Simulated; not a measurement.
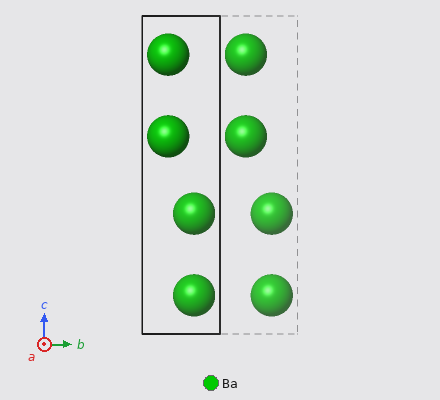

Ba (P6_3/mmc, No. 194): the end point of a relaxation with the program, DFT PBEsol, scalar-relativistic, plane waves, PAW; the starting structure was generated, so it need not be a known form of this composition.

```xyz
4
Lattice="4.2217 0.0000 0.0000 -2.1108 3.6561 0.0000 0.0000 0.0000 14.9688" Properties=species:S:1:pos:R:3 pbc="T T T"
Ba    0.0000    2.4374    5.6650
Ba    2.1108    1.2187   13.1494
Ba    2.1108    1.2187    9.3038
Ba    0.0000    2.4374    1.8194
```

Question: What will an iDPC-like image along [100] show? Simulated as the projected potential of neutral atoms (B = 0.8 Å²) blurred by a 1.30 Å probe, the thin-sample limit of integrated differential phase contrast. Shot noise was added.

Answer: The columns repeat on a rectangular net of 3.66 × 14.97 Å (plane group p2mg). All columns are alike (Ba). The shortest distance between visible columns is 3.66 Å in projection. Along the beam the structure repeats every 4.22 Å (by the cell; the image doesn't show it).

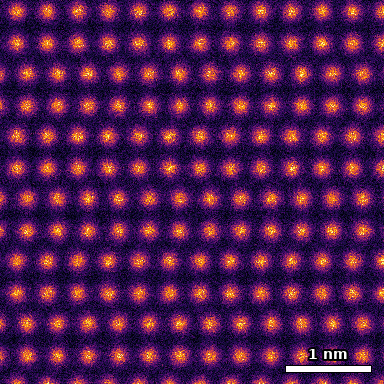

The simulated image.

Run time: the PBEsol cell relaxation behind this (4 atoms in its input) took 3.5 min on one thread (processor not recorded). The program was a development build.
